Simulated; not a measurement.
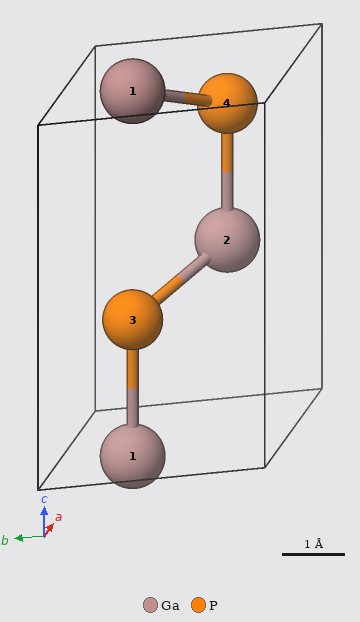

Figure 1. The structure (ball-and-stick view of the cell of the calculation, seen at an oblique angle; atoms are numbered from 1 in the order of the input).

# Band-structure calculation, with input and output: GaP

The run: band-structure calculation of GaP (4 atoms in the cell). Method and program: DFT, r2SCAN, plane waves, PAW, no spin polarisation.

The structure was built on a prototype by a generator. The geometry comes from this level: r2SCAN. Figures and captions count atoms from 1; the log counts them from 0 in places.

**The program's output**
```
scf.n_extra_bands = 5 over 18 filled bands (N_el = 36.0): the run solves 23 bands
Engine: dft, x86_64-unknown-linux-gnu
Pseudopotentials: kind: paw
Pseudopotential: Ga, paw, valence charge 13, recommended cutoff 500 eV (meta_gga), Ga.paw
Pseudopotential: P, paw, valence charge 5, recommended cutoff 500 eV (meta_gga), P.paw
Functional definition: r2SCAN
  parameter k0 = 0.174
  parameter k1 = 0.065
  parameter a1 = 4.9479
  exchange = r2scan_x(k0 = k0, k1 = k1, a1 = a1)
  correlation = r2scan_c
Crystal: 4 atoms, lattice volume = 81.013 Å³
Basis set: ecut = 500 eV, 2033 PW (Γ), exchange–correlation on 120×120×192 points (64 copies of the dense FFT grid, shifted against one another)
Bands: 23, of which v1, the nominal top of the filled ones, is band 18 counted from 1 (17 counted from 0)
Symmetry: 12 space group operations
Space group: P63mc (ITA 186), of the structure as read, at distance tolerance 4.3e-5 Å
k-points: 57 of 576 (time reversal used)
Non-local potential: Ga, projectors of the file, l = 0: 2, l = 1: 2, l = 2: 3, l = 3: 1
Non-local potential: P, projectors of the file, l = 0: 2, l = 1: 2, l = 2: 2
PAW form: soft (Blöchl's): semilocal exchange-correlation on the pseudo side does not see the compensation charge
PAW frozen core: Ga, regenerated for the run's functional (the file was generated under x = pbe(κ = 0.804, μ = 0.2195149727645171), c = pbe(β = 0.06672455060314922))
PAW frozen core: P, regenerated for the run's functional (the file was generated under x = pbe(κ = 0.804, μ = 0.2195149727645171), c = pbe(β = 0.06672455060314922))
PAW one-centre angular grid: Ga, 590 points (default); XC on 160 Gauss nodes
PAW one-centre angular grid: P, 302 points (default); XC on 160 Gauss nodes
Initial density: superposition of atomic densities (neutral atoms: chi_scale 0, normalization atom), corrected by the library's trained network
Initial wavefunctions: pseudopotential atomic-orbital guess
Functional: x = r2scan, c = r2scan; τ floored in thin density (d = 2e-4 eV/Å³)
SCF iter   1: F=—  HF=-9100.912740 eV  |F-HF|=—  |Δ(HF+E_count)|=         —  Δρ=8.85e-3  dr2=3.80e-2  dr2_τ=1.47e-2  ethr=1.77e-3  ⟨swp⟩=5.0  Hψ=5459  notcnv=0  defer=166
preconditioner: auto → Resta (q_TF=auto, 2.383 Å⁻¹)  ε∞=3.7  [insulator: Δε(μ)=1.658 eV  Ē_g=15.133 eV  n_scr=22 (ndim 8)  ℏωp=24.8 eV  f_vac=0.022  ε∞_Penn≈3.7]
SCF iter   2: F=—  HF=-9100.930993 eV  |F-HF|=—  |Δ(HF+E_count)|=   1.83e-2  Δρ=2.13e-3  dr2=2.14e-3  dr2_τ=1.92e-4  ethr=1.05e-4  ⟨swp⟩=2.8  Hψ=2980  notcnv=0  defer=168
SCF iter   3: F=—  HF=-9100.929865 eV  |F-HF|=—  |Δ(HF+E_count)|=   1.13e-3  Δρ=1.97e-3  dr2=1.31e-3  dr2_τ=2.43e-5  ethr=5.95e-6  ⟨swp⟩=2.3  Hψ=2416  notcnv=0  defer=169
SCF iter   4: F=—  HF=-9100.930002 eV  |F-HF|=—  |Δ(HF+E_count)|=   1.37e-4  Δρ=2.97e-4  dr2=4.24e-5  dr2_τ=1.73e-6  ethr=3.63e-6  ⟨swp⟩=2.0  Hψ=1371  notcnv=0  defer=169
SCF iter   5: F=—  HF=-9100.930016 eV  |F-HF|=—  |Δ(HF+E_count)|=   1.37e-5  Δρ=5.57e-5  dr2=2.15e-6  dr2_τ=2.28e-7  ethr=1.18e-7  ⟨swp⟩=2.0  Hψ=1638  notcnv=0  defer=161
SCF iter   6: F=-9100.930018 eV  HF=-9100.930018 eV  |F-HF|=3.04e-9  |Δ(HF+E_count)|=   2.18e-6  Δρ=7.09e-6  dr2=6.40e-8  dr2_τ=1.38e-9  ethr=2.78e-10  ⟨swp⟩=15.9  Hψ=12571  notcnv=0
SCF 1 converged in 6 iterations: F = -9100.930018 eV  dr2 = 6.40e-8
  greatest PAW one-centre occupation: 0.993 electrons in one spin orbital (limit 2), on the Ga atom at site 1 (counted from 0), in its partial waves of l = 2
```

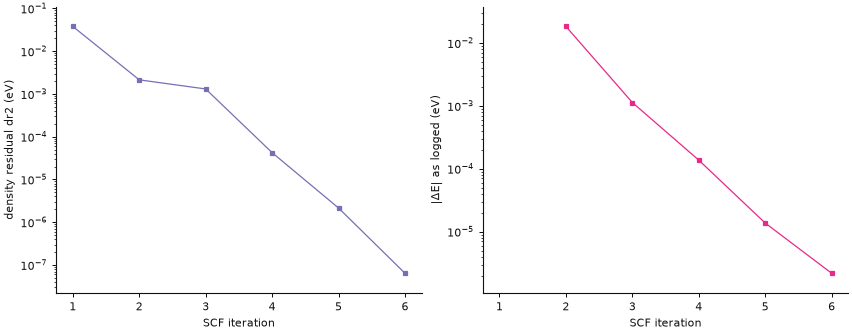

Figure 2. Convergence of the self-consistent field: density residual dr2 and size of the energy change against the SCF iteration. The residual falls at every step.

```
NSCF: frozen V_eff on 6 k-points
SCF converged after 6 iterations
Free energy (F): -9100.930018 eV
Harris-Foulkes:  -9100.930018 eV  (|F-HF|=3.04e-9)
Internal energy: -9100.930018 eV  (E = F + TS)
E sigma→0 (E₀):  -9100.930018 eV
Fermi energy:    6.997016 eV
--- Per-component energies (eV) ---
  E_band       = -135.561321
  E_kinetic    = 370.969214
  E_local      = -4411.235761  (includes V_loc(G=0)·N_el)
  E_nonlocal   = 920.979057
  E_hartree    = 2043.768073
  E_xc         = -241.947275
  E_vxc        = -249.611277  (∫ρ·V_xc dr)
  E_paw        = -5159.766878  (= ΣΔE_a)
  E_vpaw       = -866.229109  (= ΣTr[D̂ρ^β])
  E_aug_tail   = -0.000086  (compensation charges beyond the density's cutoff)
  E_vtau       = 12.019099  (kinetic-family band-sum trace: ∫τ·v_τ [+ j·A + Jᵃ·Aᵃ] dr)
  E_ewald      = -2622.208537
  E_core_change = -1.487824  (= ΣΔE_core)
  E_smearing   = -0.000000  (= −TS)
  E_closure    = -0.000000  (closes the sum)
  Σ components = -9100.930018   (vs F -9100.930018, Δ=0.00e0)
--- Forces (eV/Å), atoms counted from 1 ---
  atom   1  Ga    -0.00000000    -0.00000000     0.00150263
  atom   2  Ga    -0.00000000     0.00000000     0.00150263
  atom   3  P     -0.00000000    -0.00000000    -0.00155852
  atom   4  P     -0.00000000     0.00000000    -0.00155852
  max |Σ_I F_I| component: 1.12e-4 eV/Å
--- Stress (GPa, compression-positive) ---
        0.001747       0.000000       0.000000
       -0.000000       0.001747       0.000000
        0.000000       0.000000      -0.015353
  P = ⅓ Tr σ = -0.0040 GPa (-0.040 kbar)
--- Band table (eV; the first three rows and the last of 57) ---
  k-point 0: bands = ["-8.1934", "-8.0993", "-8.0945", "-8.0945", "-8.0784", "-8.0784", "-7.9975", "-7.9975", "-7.9767", "-7.9767", "-6.1400", "-3.9979", "0.0268", "5.6980", "5.6980", "6.8019", "6.9970", "6.9970", "8.7366", "9.3644", "10.9191", "10.9191", "11.3199"]
  k-point 1: bands = ["-8.1809", "-8.1149", "-8.0926", "-8.0926", "-8.0812", "-8.0812", "-7.9940", "-7.9940", "-7.9793", "-7.9793", "-5.9292", "-4.5029", "0.9189", "5.1864", "5.8517", "5.8517", "6.7565", "6.7565", "8.9435", "10.1678", "11.1405", "11.1405", "11.6093"]
  k-point 2: bands = ["-8.1494", "-8.1494", "-8.0874", "-8.0874", "-8.0874", "-8.0874", "-7.9862", "-7.9862", "-7.9862", "-7.9862", "-5.3325", "-5.3325", "2.8741", "2.8741", "6.2633", "6.2633", "6.2633", "6.2633", "9.5330", "9.5330", "11.7211", "11.7211", "11.7211"]
  k-point 56: bands = ["-8.2064", "-8.2064", "-8.0559", "-8.0559", "-8.0523", "-8.0523", "-7.9911", "-7.9911", "-7.9896", "-7.9896", "-3.2282", "-3.2282", "0.1034", "0.1034", "2.8909", "2.8909", "5.1643", "5.1643", "9.8089", "9.8089", "12.1228", "12.1228", "13.8374"]
```

**File bands.tsv**
```
# k_distance	band_0	band_1	band_2	band_3	band_4	band_5	band_6	band_7	band_8	band_9	band_10	band_11	band_12	band_13	band_14	band_15	band_16	band_17	band_18	band_19	band_20	band_21	band_22
# fermi_ev = 6.997016
# lock_threshold_ev = 1e-6
# [0, 0, 0] at k_distance = 0.000000
# [0.5, 0, 0] at k_distance = 0.944167
# [0.3333333333, 0.3333333333, 0] at k_distance = 1.489283
# [0, 0, 0.5] at k_distance = 2.686937
# [0.5, 0, 0.5] at k_distance = 3.631104
# [0.3333333333, 0.3333333333, 0.5] at k_distance = 4.176219
# levels_relative_to = fermi_ev
# free_energy_ev = -9100.930018
# largest_residual_norms_ev = 3.869e-4 5.419e-4 1.141e-3 1.378e-3 2.842e-4 1.188e-3 2.983e-4 1.142e-3 2.229e-4 1.185e-3 1.594e-3 1.883e-3 1.543e-3 1.905e-3 2.574e-3 1.830e-3 1.968e-3 2.098e-3 3.330e-3 2.285e-3 1.665e-3 1.549e-3 1.748e-3
0.000000	-15.190448	-15.096333	-15.091478	-15.091478	-15.075377	-15.075377	-14.994468	-14.994468	-14.973712	-14.973712	-13.137014	-10.994890	-6.970233	-1.299038	-1.299038	-0.195149	0.000000	0.000000	1.739587	2.367362	3.922130	3.922130	4.322929
0.944167	-15.224758	-15.193452	-15.067913	-15.066307	-15.034765	-15.030318	-15.012613	-14.994855	-14.977941	-14.961046	-11.050501	-10.043325	-7.027932	-5.844891	-4.350113	-2.871567	-2.547504	-1.266051	1.783882	3.257098	4.073285	4.941483	6.233311
1.489283	-15.206514	-15.206514	-15.074925	-15.043429	-15.043429	-15.039612	-14.994337	-14.991223	-14.991223	-14.972213	-10.310105	-10.310105	-6.301757	-6.301757	-4.856365	-3.234941	-3.234941	-2.987992	2.427647	5.417986	5.417986	7.209518	7.360365
2.686937	-15.146373	-15.146373	-15.084390	-15.084390	-15.084390	-15.084390	-14.983234	-14.983234	-14.983234	-14.983234	-12.329533	-12.329533	-4.122916	-4.122916	-0.733722	-0.733722	-0.733722	-0.733722	2.536019	2.536019	4.724046	4.724046	4.724046
3.631104	-15.207175	-15.207175	-15.056785	-15.056785	-15.048814	-15.048814	-14.996148	-14.996148	-14.971488	-14.971488	-10.560156	-10.560156	-6.921843	-6.921843	-2.270076	-2.270076	-2.200072	-2.200072	1.975458	1.975458	3.342318	3.342318	7.364230
4.176219	-15.203419	-15.203419	-15.052963	-15.052963	-15.049332	-15.049332	-14.988097	-14.988097	-14.986576	-14.986576	-10.225228	-10.225228	-6.893618	-6.893618	-4.106143	-4.106143	-1.832716	-1.832716	2.811896	2.811896	5.125777	5.125777	6.840368
```

**File v_z.tsv**
```
# z_ang	v_es[eV]	v_tot[eV]
# format = dft-planar-average/11
# xc	r2scan
# density_cutoff_ev	2000
# datasets	Ga=:simpson_from_first_knot:soft:shift=0	P=:simpson_from_first_knot:soft:shift=0
# lattice	3.842114178	0.000000000	0.000000000
# lattice	-1.921057089	3.327368482	0.000000000
# lattice	0.000000000	0.000000000	6.336987096
# sites	4
# site	31	0.000000000	2.218245655	0.003743974
# site	31	1.921057089	1.109122827	3.172237522
# site	15	0.000000000	2.218245655	2.372626187
# site	15	1.921057089	1.109122827	5.541119735
0.000000	1.435061e0	-1.043866e1
0.132021	2.395459e0	-8.874899e0
0.264041	3.233073e0	-7.364292e0
0.396062	4.117945e0	-5.668349e0
0.528082	5.120078e0	-3.750371e0
0.660103	6.275361e0	-1.762900e0
0.792123	7.505850e0	-5.531180e-2
0.924144	8.578590e0	1.210554e0
1.056165	9.255460e0	1.870999e0
1.188185	9.528784e0	2.202365e0
1.320206	9.444859e0	1.874558e0
1.452226	8.977709e0	1.060866e0
1.584247	8.005269e0	-3.120388e-1
1.716267	6.411326e0	-2.482147e0
1.848288	4.347334e0	-5.055120e0
1.980308	2.165468e0	-7.839992e0
2.112329	2.087356e-1	-1.040429e1
2.244350	-1.401139e0	-1.261304e1
2.376370	-2.645829e0	-1.439420e1
2.508391	-3.343048e0	-1.550784e1
2.640411	-3.304184e0	-1.565031e1
2.772432	-2.534026e0	-1.501911e1
2.904452	-1.251117e0	-1.373567e1
3.036473	1.847799e-1	-1.211761e1
3.168494	1.435061e0	-1.043866e1
3.300514	2.395459e0	-8.874899e0
3.432535	3.233073e0	-7.364292e0
3.564555	4.117945e0	-5.668349e0
3.696576	5.120078e0	-3.750371e0
3.828596	6.275361e0	-1.762900e0
3.960617	7.505850e0	-5.531180e-2
4.092637	8.578590e0	1.210554e0
4.224658	9.255460e0	1.870999e0
4.356679	9.528784e0	2.202365e0
4.488699	9.444859e0	1.874558e0
4.620720	8.977709e0	1.060866e0
4.752740	8.005269e0	-3.120388e-1
4.884761	6.411326e0	-2.482147e0
5.016781	4.347334e0	-5.055120e0
5.148802	2.165468e0	-7.839992e0
5.280823	2.087356e-1	-1.040429e1
5.412843	-1.401139e0	-1.261304e1
5.544864	-2.645829e0	-1.439420e1
5.676884	-3.343048e0	-1.550784e1
5.808905	-3.304184e0	-1.565031e1
5.940925	-2.534026e0	-1.501911e1
6.072946	-1.251117e0	-1.373567e1
6.204967	1.847799e-1	-1.211761e1
```

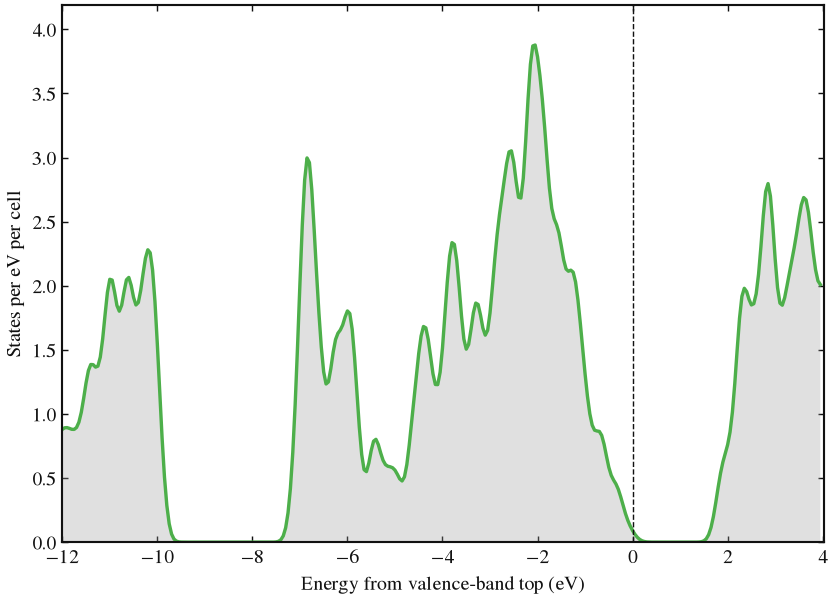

Figure 3. Density of states (the curve is built from the levels of the k mesh with Gaussians 0.3 eV wide, which also blur the band edges), with energies from the valence-band top. There is a gap of 1.74 eV on the k-point mesh. Small ripples come from the finite k-point mesh.

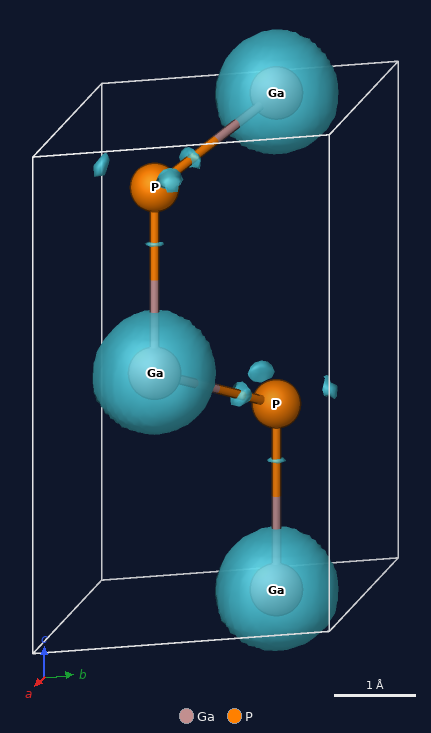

Figure 4. Isosurface of the valence electron density at 0.8 e/Å³ (cyan), seen slightly off an axis. Sticks mark near contacts. The outline is the cell set on symmetry axes. At this value the density breaks into separate islands; it holds about 50 % of the electrons treated as valence (semicore included). It is pinched off along the Ga–P (2.36 Å) contacts. On the grid the lowest density along these lines, outside the cores, is 0.54 e/Å³ (Ga–P, 2.36 Å). In a PAW calculation such maps are meaningful between the atoms, not at the nuclei.

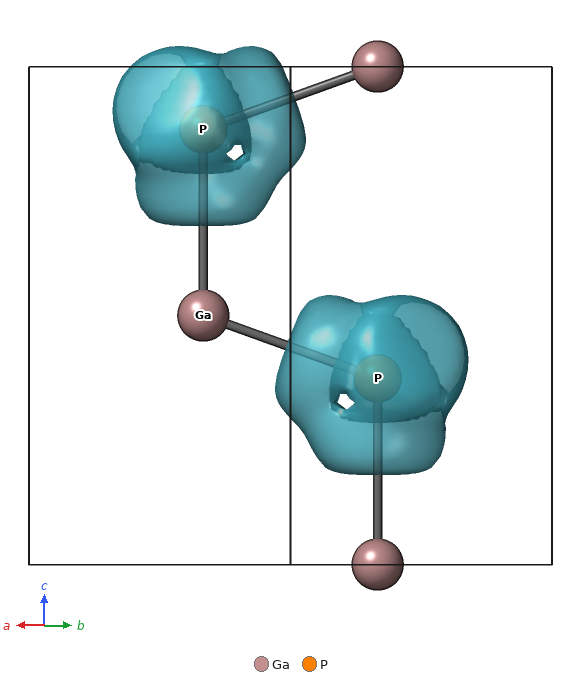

Figure 5. Isosurface of the ELF at 0.7 (cyan), seen along [110]. Core shells and regions of very low density are left out. Sticks mark near contacts. The outline is the cell set on symmetry axes. Profiles from the grid: Ga–P (2.36 Å): the ELF is about 0.80 at the midpoint.

This output came from the following input.

**Input file**
```yaml
crystal:
  lattice:
    - [3.8421141776, 0.0, 0.0]
    - [-1.9210570888, 3.3273684821, 0.0]
    - [0.0, 0.0, 6.3369870957]
  atoms:
    - { symbol: Ga, position: [0.3333333333, 0.6666666667, 0.0005908129] }
    - { symbol: Ga, position: [0.6666666667, 0.3333333333, 0.5005908129] }
    - { symbol: P, position: [0.3333333333, 0.6666666667, 0.3744091871] }
    - { symbol: P, position: [0.6666666667, 0.3333333333, 0.8744091871] }
kpoints:
  mp_grid: { grid: [12, 12, 4] }
  band_path:
    path:
      - [0.0, 0.0, 0.0]
      - [0.5, 0.0, 0.0]
      - [0.3333333333, 0.3333333333, 0.0]
      - [0.0, 0.0, 0.5]
      - [0.5, 0.0, 0.5]
      - [0.3333333333, 0.3333333333, 0.5]
    npoints: 1
hamiltonian:
  xc: r2scan
scf:
  occupations: { method: fixed }
  n_extra_bands: 5
output:
  forces: true
  stress: true
  eigenvalues: true
  write_density: true
  write_potential: true
  elf: true
  volumetric_format: npy
```

Command:
```bash
dft run input.yaml --threads 2 --pin off --max-ram 2211MiB --backend cpu --events-out ev --progress --plain --runs-dir out
```

**Results in brief**

| quantity | value |
| --- | --- |
| outcome | converged |
| space group (tolerance 0.01 Å) | P6₃mc (186) |
| electrons treated | 36 |
| free energy | −9100.9300 eV |
| Fermi energy | 6.997 eV |
| gap on the k-point mesh | 1.74 eV |
| pressure | 0.00 GPa |
| largest force (length of the vector) | 0.002 eV/Å |
| hardware | 2 threads of an x86-64 CPU, shared host |
| wall time | 11 s (CPU time 22 s) |
| peak memory | 0.54 GiB |
